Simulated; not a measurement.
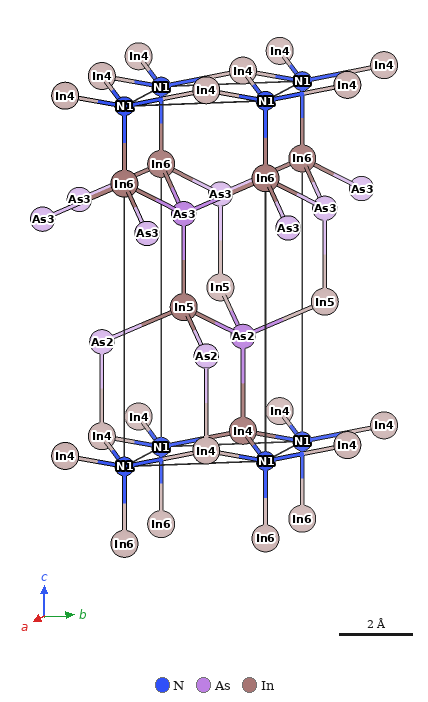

Fig. 1: The input geometry (ball-and-stick view of the cell of the calculation, seen slightly off an axis; neighbours outside the cell are drawn fainter; atoms are numbered from 1 in the order of the input). An atom can appear more than once, as a periodic image. Near neighbours in the periodic cell (some may lie outside the picture): N has 4 In at 2.16 to 2.40 Å; As has 4 In at 2.57 to 2.64 Å; In has 1 As at 2.64 Å and 3 N at 2.40 Å; In has 4 As at 2.57 to 2.61 Å; In has 3 As at 2.58 Å and 1 N at 2.16 Å.

In$_{3}$As$_{2}$N: band-structure calculation

System: In$_{3}$As$_{2}$N (P3m1, 6 atoms in the cell).
Method: DFT, PBE with spin-orbit coupling, plane waves, PAW.

The structure was built on a prototype by a generator; it need not be a known phase. The geometry comes from this level: r2SCAN. Figures and captions count atoms from 1; the log counts them from 0 in places.

## Input file
```yaml
crystal:
  lattice:
    - [4.0528923719, 0.0, 0.0]
    - [-2.026446186, 3.5099077528, 0.0]
    - [0.0, 0.0, 10.0708765897]
  atoms:
    - { symbol: "N", position: [0.0, 0.0, 2.94106e-05] }
    - { symbol: As, position: [0.3333333333, 0.6666666667, 0.3146010698] }
    - { symbol: As, position: [0.6666666667, 0.3333333333, 0.6784359765] }
    - { symbol: In, position: [0.3333333333, 0.6666666667, 0.0525205013] }
    - { symbol: In, position: [0.6666666667, 0.3333333333, 0.4191705866] }
    - { symbol: In, position: [0.0, 0.0, 0.7852424553] }
kpoints:
  mp_grid: { grid: [12, 12, 4] }
  band_path:
    path:
      - [0.0, 0.0, 0.0]
      - [0.5, 0.0, 0.0]
      - [0.3333333333, 0.3333333333, 0.0]
      - [0.0, 0.0, 0.5]
      - [0.5, 0.0, 0.5]
      - [0.3333333333, 0.3333333333, 0.5]
      - [0.0833333333, 0.0833333333, 0.0]
    npoints: 1
hamiltonian:
  xc: pbe
scf:
  occupations: { method: fermi_dirac, width: 0.02 }
  n_extra_bands: 10
magnetization:
  noncollinear: true
  spin_orbit: true
output:
  forces: true
  stress: true
  eigenvalues: true
  write_density: true
  write_potential: true
  elf: true
  volumetric_format: npy
```

Command:
```bash
dft run input.yaml --threads 4 --pin off --max-ram 6451MiB --backend cpu --events-out ev --progress --plain --runs-dir out
```

## Output
```
scf.n_extra_bands = 10 over 74 filled bands (N_el = 74.0): the run solves 84 bands
Engine: dft, aarch64-unknown-linux-gnu
Pseudopotentials: kind: paw_fr
Pseudopotential: N, paw_fr, valence charge 5, recommended cutoff 420 eV (normal), N.paw#standard-fr
Pseudopotential: As, paw_fr, valence charge 15, recommended cutoff 420 eV (normal), As.paw#standard-fr
Pseudopotential: In, paw_fr, valence charge 13, recommended cutoff 420 eV (normal), In.paw#standard-fr
Functional definition: PBE
  parameter kappa = 0.804
  parameter beta = 0.06672455060314922
  exchange = pbe_x(kappa = kappa, mu = beta*pi^2/3)
  correlation = pbe_c(beta = beta)
non-collinear run that drives no moment, with spin-orbit: no starting moment large enough to seed its density (crystal.atoms[].spin), no starting occupations that ask for one, no magnetisation constraint and no magnetic field, so the semilocal B_xc is pinned to zero
Crystal: 6 atoms, lattice volume = 143.261 Å³
Basis set: ecut = 420 eV, 2829 PW (Γ), exchange–correlation on 60×60×144 points (8 copies of the dense FFT grid, shifted against one another)
Bands: 84, of which v1, the nominal top of the filled ones, is band 74 counted from 1 (73 counted from 0)
Symmetry: 6 space group operations + 6 with time reversal
Magnetic group: BNS 156.50 (UNI 1280), of the structure as read, at distance tolerance 5.2e-5 Å
k-points: 69 of 576 (time reversal used)
Projection manifold: j_resolved (fully-relativistic pseudo-atomic orbitals)
Non-local potential: N, projectors of the file, l = 0: 2, l = 1: 4, l = 2: 2
Non-local potential: As, projectors of the file, l = 0: 2, l = 1: 4, l = 2: 6, l = 3: 2
Non-local potential: In, projectors of the file, l = 0: 2, l = 1: 4, l = 2: 4, l = 3: 4
PAW form: soft (Blöchl's): semilocal exchange-correlation on the pseudo side does not see the compensation charge
PAW one-centre angular grid: N, 110 points (default); XC on 64 Gauss nodes
PAW one-centre angular grid: As, 590 points (default); XC on 64 Gauss nodes
PAW one-centre angular grid: In, 590 points (default); XC on 64 Gauss nodes
Initial density: superposition of atomic densities (chi_scale 0.1, normalization cell, long waves kept (reshape's long-wave potential 0.60 eV rms))
Initial wavefunctions: pseudopotential atomic-orbital guess
Functional: x = pbe(κ = 0.804, μ = 0.2195149727645171), c = pbe(β = 0.06672455060314922)
SCF iter   1: F=—  HF=-26896.432581 eV  |F-HF|=—  |Δ(HF+E_count)|=         —  Δρ=3.65e-2  dr2=5.59e0  dr2_m=0.00e0 (ungated)  ethr=3.10e-3  |M|=0.00e0 ∫|m|=0.00e0 μB  |m|>n=0.0e0 m-floor=0.0e0 τ_xc=0.0e0  β_m=0.30  ⟨swp⟩=6.7  Hψ=27928  notcnv=0
preconditioner: auto → Resta (q_TF=auto, 2.444 Å⁻¹)  ε∞=4.1  [insulator: Δε(μ)=0.061 eV  Ē_g=13.051 eV  σ=0.020 eV  W_gap=0.62  n_scr=36 (ndim 8)  ℏωp=22.8 eV  f_vac=0.001  D(μ)=0.07/eV (n_scr^D=0)  ε∞_Penn≈4.1]
spin=Noncollinear: Resta preconditioning applied to the charge; magnetization (m_x, m_y, m_z) channels mix plain (no charge-response kernel on spin).
SCF iter   2: F=—  HF=-26895.747805 eV  |F-HF|=—  |Δ(HF+E_count)|=   6.85e-1  Δρ=2.60e-2  dr2=2.02e0  dr2_m=0.00e0 (ungated)  ethr=3.10e-3  |M|=0.00e0 ∫|m|=0.00e0 μB  |m|>n=0.0e0 m-floor=0.0e0 τ_xc=0.0e0  β_m=0.55  ⟨swp⟩=2.9  Hψ=7567  notcnv=0  defer=214
SCF iter   3: F=—  HF=-26895.370178 eV  |F-HF|=—  |Δ(HF+E_count)|=   3.78e-1  Δρ=1.31e-2  dr2=2.81e-1  dr2_m=0.00e0 (ungated)  ethr=2.73e-3  |M|=0.00e0 ∫|m|=0.00e0 μB  |m|>n=0.0e0 m-floor=0.0e0 τ_xc=0.0e0  β_m=0.52  ⟨swp⟩=3.3  Hψ=7766  notcnv=0  defer=214
SCF iter   4: F=—  HF=-26895.340751 eV  |F-HF|=—  |Δ(HF+E_count)|=   2.94e-2  Δρ=4.57e-3  dr2=6.80e-2  dr2_m=0.00e0 (ungated)  ethr=3.80e-4  |M|=0.00e0 ∫|m|=0.00e0 μB  |m|>n=0.0e0 m-floor=0.0e0 τ_xc=0.0e0  β_m=0.58  ⟨swp⟩=3.0  Hψ=8808  notcnv=0  defer=226
SCF iter   5: F=—  HF=-26895.338957 eV  |F-HF|=—  |Δ(HF+E_count)|=   1.79e-3  Δρ=1.83e-3  dr2=8.07e-3  dr2_m=0.00e0 (ungated)  ethr=9.19e-5  |M|=0.00e0 ∫|m|=0.00e0 μB  |m|>n=0.0e0 m-floor=0.0e0 τ_xc=0.0e0  β_m=0.67  ⟨swp⟩=2.9  Hψ=6975  notcnv=0  defer=226
SCF iter   6: F=—  HF=-26895.340944 eV  |F-HF|=—  |Δ(HF+E_count)|=   1.99e-3  Δρ=6.01e-4  dr2=1.10e-3  dr2_m=0.00e0 (ungated)  ethr=1.09e-5  |M|=0.00e0 ∫|m|=0.00e0 μB  |m|>n=0.0e0 m-floor=0.0e0 τ_xc=0.0e0  β_m=0.76  ⟨swp⟩=2.0  Hψ=7216  notcnv=0  defer=226
SCF iter   7: F=—  HF=-26895.341798 eV  |F-HF|=—  |Δ(HF+E_count)|=   8.55e-4  Δρ=2.54e-4  dr2=2.34e-4  dr2_m=0.00e0 (ungated)  ethr=1.49e-6  |M|=0.00e0 ∫|m|=0.00e0 μB  |m|>n=0.0e0 m-floor=0.0e0 τ_xc=0.0e0  β_m=0.72  ⟨swp⟩=2.0  Hψ=10762  notcnv=0  defer=226
SCF iter   8: F=—  HF=-26895.341889 eV  |F-HF|=—  |Δ(HF+E_count)|=   9.09e-5  Δρ=7.99e-5  dr2=1.23e-5  dr2_m=0.00e0 (ungated)  ethr=3.16e-7  |M|=0.00e0 ∫|m|=0.00e0 μB  |m|>n=0.0e0 m-floor=0.0e0 τ_xc=0.0e0  β_m=0.79  ⟨swp⟩=2.0  Hψ=10675  notcnv=0  defer=226
SCF iter   9: F=—  HF=-26895.341957 eV  |F-HF|=—  |Δ(HF+E_count)|=   6.81e-5  Δρ=2.51e-5  dr2=1.66e-6  dr2_m=0.00e0 (ungated)  ethr=1.67e-8  |M|=0.00e0 ∫|m|=0.00e0 μB  |m|>n=0.0e0 m-floor=0.0e0 τ_xc=0.0e0  β_m=0.78  ⟨swp⟩=2.0  Hψ=10908  notcnv=0  defer=226
SCF iter  10: F=—  HF=-26895.341959 eV  |F-HF|=—  |Δ(HF+E_count)|=   1.63e-6  Δρ=9.80e-6  dr2=2.30e-7  dr2_m=0.00e0 (ungated)  ethr=2.25e-9  |M|=0.00e0 ∫|m|=0.00e0 μB  |m|>n=0.0e0 m-floor=0.0e0 τ_xc=0.0e0  β_m=0.75  ⟨swp⟩=2.0  Hψ=10684  notcnv=0  defer=226
SCF iter  11: F=-26895.341959 eV  HF=-26895.341959 eV  |F-HF|=4.02e-8  |Δ(HF+E_count)|=   2.05e-7  Δρ=4.04e-6  dr2=3.83e-8  dr2_m=0.00e0 (ungated)  ethr=1.35e-10  |M|=0.00e0 ∫|m|=0.00e0 μB  |m|>n=0.0e0 m-floor=0.0e0 τ_xc=0.0e0  ⟨swp⟩=17.0  Hψ=43265  notcnv=0
SCF 1 converged in 11 iterations: F = -26895.341959 eV  dr2 = 3.83e-8
  greatest PAW one-centre occupation: 0.999 electrons in one spin orbital (limit 2), on the As atom at site 1 (counted from 0), in its partial waves of l = 2
```

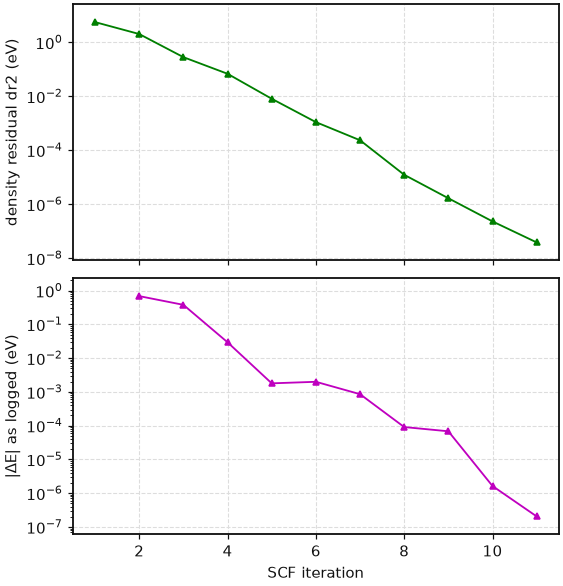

Fig. 2: Convergence of the self-consistent field: density residual dr2 and size of the energy change against the SCF iteration. The residual falls at every step.

```
NSCF: frozen V_eff on 7 k-points
SCF converged after 11 iterations
Magnetization: |M| = 0.0000 μB,  M = (+0.0000, +0.0000, +0.0000) μB
Absolute magnetization: 0.0000 μB (∫|m|)
  site 0: m = (+0.0000, +0.0000, +0.0000) μB, |m| = 0.0000 μB  (R = 0.89 Å)
  site 1: m = (+0.0000, +0.0000, +0.0000) μB, |m| = 0.0000 μB  (R = 1.06 Å)
  site 2: m = (+0.0000, +0.0000, +0.0000) μB, |m| = 0.0000 μB  (R = 1.06 Å)
  site 3: m = (+0.0000, +0.0000, +0.0000) μB, |m| = 0.0000 μB  (R = 0.99 Å)
  site 4: m = (+0.0000, +0.0000, +0.0000) μB, |m| = 0.0000 μB  (R = 1.06 Å)
  site 5: m = (+0.0000, +0.0000, +0.0000) μB, |m| = 0.0000 μB  (R = 0.89 Å)
Free energy (F): -26895.341959 eV
Harris-Foulkes:  -26895.341959 eV  (|F-HF|=4.02e-8)
Internal energy: -26895.341070 eV  (E = F + TS)
E sigma→0 (E₀):  -26895.341515 eV
Entropy (-TS):   -0.000889 eV (-0.148 meV/atom)
Fermi energy:    8.352054 eV
--- Per-component energies (eV) ---
  E_band       = -639.611375
  E_kinetic    = 1062.974208
  E_local      = -7904.652192  (includes V_loc(G=0)·N_el)
  E_nonlocal   = -191.553059
  E_hartree    = 3697.026073
  E_xc         = -863.210673
  E_vxc        = -531.153171  (∫ρ·V_xc dr)
  E_paw        = -16271.602053  (= ΣΔE_a)
  E_vpaw       = -469.284629  (= ΣTr[D̂ρ^β])
  E_aug_tail   = 0.000181  (compensation charges beyond the density's cutoff)
  E_ewald      = -6424.323556
  E_smearing   = -0.000889  (= −TS)
  E_closure    = 0.000000  (closes the sum)
  Σ components = -26895.341959   (vs F -26895.341959, Δ=0.00e0)
--- Forces (eV/Å), atoms counted from 1 ---
  atom   1  N     -0.00000000    -0.00000000     0.10544377
  atom   2  As     0.00000000    -0.00000000    -0.02350086
  atom   3  As    -0.00000000    -0.00000000    -0.09554180
  atom   4  In     0.00000000     0.00000000    -0.11809261
  atom   5  In     0.00000000     0.00000000     0.06937745
  atom   6  In     0.00000000     0.00000000     0.06232109
  max |Σ_I F_I| component: 7.04e-6 eV/Å
--- Stress (GPa, compression-positive) ---
        2.203801       0.000000       0.000000
        0.000000       2.203801       0.000000
        0.000000       0.000000       2.644806
  P = ⅓ Tr σ = 2.3508 GPa (23.508 kbar)
--- Band table (eV; the first three rows and the last of 69) ---
  k-point 0: bands = ["-27.1141", "-27.1141", "-27.1003", "-27.1003", "-27.0974", "-27.0974", "-27.0778", "-27.0778", "-26.3897", "-26.3897", "-26.3804", "-26.3804", "-26.3763", "-26.3763", "-26.3668", "-26.3668", "-26.3644", "-26.3644", "-26.3460", "-26.3460", "-6.9216", "-6.9216", "-6.6582", "-6.6582", "-6.6101", "-6.6101", "-6.6019", "-6.6019", "-6.5937", "-6.5937", "-6.4556", "-6.4556", "-6.0211", "-6.0211", "-5.8410", "-5.8410", "-5.8241", "-5.8241", "-5.8062", "-5.8062", "-5.7624", "-5.7624", "-5.7331", "-5.7331", "-5.7009", "-5.7009", "-5.6167", "-5.6167", "-5.5098", "-5.5098", "-4.8769", "-4.8769", "-3.3543", "-3.3543", "-2.9129", "-2.9129", "2.9590", "2.9590", "3.5331", "3.5331", "6.4703", "6.4703", "6.5257", "6.5257", "6.6536", "6.6536", "7.6205", "7.6205", "7.8555", "7.8555", "8.1162", "8.1162", "8.4297", "8.4297", "8.6488", "8.6488", "10.0853", "10.0853", "10.4990", "10.4990", "12.6365", "12.6365", "12.9928", "12.9928"]
  k-point 1: bands = ["-27.1141", "-27.1141", "-27.1003", "-27.1003", "-27.0974", "-27.0974", "-27.0778", "-27.0778", "-26.3897", "-26.3897", "-26.3804", "-26.3804", "-26.3763", "-26.3763", "-26.3668", "-26.3668", "-26.3644", "-26.3644", "-26.3460", "-26.3460", "-6.9217", "-6.9217", "-6.6582", "-6.6582", "-6.6099", "-6.6099", "-6.6019", "-6.6019", "-6.5937", "-6.5937", "-6.4556", "-6.4556", "-6.0214", "-6.0214", "-5.8417", "-5.8417", "-5.8246", "-5.8246", "-5.8063", "-5.8062", "-5.7624", "-5.7624", "-5.7326", "-5.7326", "-5.7011", "-5.7008", "-5.6168", "-5.6168", "-5.5098", "-5.5097", "-4.8614", "-4.8614", "-3.4819", "-3.4819", "-2.7742", "-2.7742", "2.5260", "2.5260", "4.1723", "4.1723", "6.1808", "6.1808", "6.4721", "6.4721", "6.5232", "6.5235", "7.8901", "7.8901", "7.9586", "7.9586", "8.1474", "8.1504", "8.3949", "8.3949", "8.6091", "8.6122", "10.0200", "10.0200", "10.4737", "10.4737", "12.1313", "12.1313", "12.9460", "12.9460"]
  k-point 2: bands = ["-27.1141", "-27.1141", "-27.1003", "-27.1003", "-27.0974", "-27.0974", "-27.0778", "-27.0778", "-26.3897", "-26.3897", "-26.3804", "-26.3804", "-26.3763", "-26.3763", "-26.3668", "-26.3668", "-26.3644", "-26.3644", "-26.3460", "-26.3460", "-6.9218", "-6.9218", "-6.6582", "-6.6582", "-6.6096", "-6.6096", "-6.6020", "-6.6020", "-6.5937", "-6.5937", "-6.4556", "-6.4556", "-6.0216", "-6.0216", "-5.8424", "-5.8424", "-5.8250", "-5.8250", "-5.8062", "-5.8062", "-5.7623", "-5.7623", "-5.7320", "-5.7320", "-5.7010", "-5.7010", "-5.6170", "-5.6170", "-5.5096", "-5.5096", "-4.8450", "-4.8450", "-3.5748", "-3.5748", "-2.6702", "-2.6702", "2.2868", "2.2868", "4.8063", "4.8063", "5.6159", "5.6159", "6.4675", "6.4675", "6.5212", "6.5212", "7.9369", "7.9369", "8.1877", "8.1877", "8.1931", "8.1931", "8.3841", "8.3841", "8.5664", "8.5664", "9.9251", "9.9251", "10.4412", "10.4412", "11.8472", "11.8472", "13.0154", "13.0154"]
  k-point 68: bands = ["-27.1140", "-27.1139", "-27.1003", "-27.1001", "-27.0971", "-27.0969", "-27.0775", "-27.0773", "-26.3894", "-26.3893", "-26.3805", "-26.3803", "-26.3760", "-26.3759", "-26.3662", "-26.3660", "-26.3645", "-26.3643", "-26.3453", "-26.3452", "-7.0551", "-6.9268", "-6.7405", "-6.6934", "-6.6369", "-6.6204", "-6.5967", "-6.5944", "-6.5467", "-6.5342", "-6.4862", "-6.4101", "-6.1535", "-6.0127", "-5.9578", "-5.8835", "-5.8480", "-5.8205", "-5.7846", "-5.7827", "-5.7320", "-5.7187", "-5.7168", "-5.7146", "-5.6719", "-5.6045", "-5.5995", "-5.5961", "-5.5426", "-5.5355", "-4.0233", "-3.9425", "-1.6209", "-1.6193", "-1.6124", "-1.6116", "2.6031", "2.6501", "2.7320", "2.7562", "2.7658", "2.7824", "4.8283", "4.9057", "5.0687", "5.0804", "5.2275", "5.2346", "5.8633", "5.8835", "5.9795", "5.9903", "6.0784", "6.1167", "10.7150", "10.7183", "11.0939", "11.1012", "11.4592", "11.4737", "11.9652", "11.9984", "12.3753", "12.3977"]
```

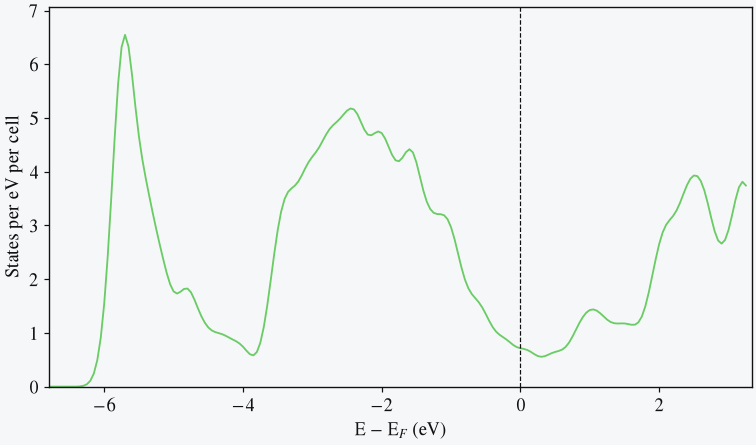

Fig. 3: Density of states (the curve is built from the levels of the k mesh with Gaussians 0.3 eV wide, which also blur the band edges), with energies from the Fermi level. There are states at the Fermi level: a metal at this level of theory. Small ripples come from the finite k-point mesh.

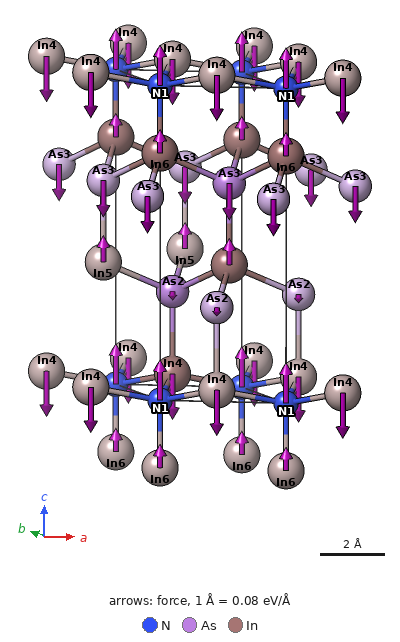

Fig. 4: Forces on the atoms as pink arrows (ball-and-stick view of the cell of the calculation, seen slightly off an axis; neighbours outside the cell are drawn fainter; atoms are numbered from 1 in the order of the input). The largest act on In4 (0.12 eV/Å); N1 (0.11 eV/Å); As3 (0.10 eV/Å); In5 (0.07 eV/Å), among others. The geometry is not a stationary point of this energy.

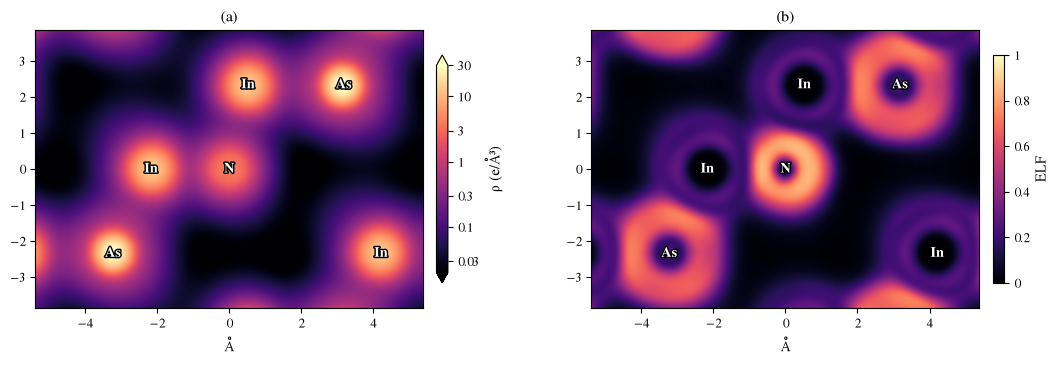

Fig. 5: (a) valence electron density; (b) electron localisation function on the (110) plane of the conventional cell. Atoms in the plane: N, As and In. In–N (2.16 Å): ρ at the midpoint is about 0.59 e/Å³; the ELF is about 0.25 at the midpoint. In–As (2.58 Å): ρ is about 0.44 e/Å³ halfway; the ELF is about 0.55 at the midpoint. In–N (2.40 Å): ρ is about 0.37 e/Å³ halfway; the ELF is about 0.25 at the midpoint. In–As (2.64 Å): ρ is about 0.4 e/Å³ halfway; the ELF peaks at about 0.75 between the atoms. Away from the nuclei the density in this plane falls to 0.01 e/Å³ at its lowest. The plotted fields are those of the smooth pseudo-waves, so they aren't physical inside the PAW spheres.

## Results in brief

| quantity | value |
| --- | --- |
| outcome | converged |
| space group (tolerance 0.01 Å) | P3m1 (156) |
| electrons treated | 74 |
| free energy | −26895.3420 eV |
| Fermi energy | 8.352 eV |
| band gap | none (metallic) |
| net moment of the cell | 0.00 μB |
| integrated absolute moment | 0.00 μB |
| pressure | 2.35 GPa |
| largest force (length of the vector) | 0.118 eV/Å |
| hardware | 4 threads of Arm Neoverse N1, 24 GiB of memory available, shared host |
| wall time | 3.1 min (CPU time 12 min) |
| peak memory | 2.1 GiB |
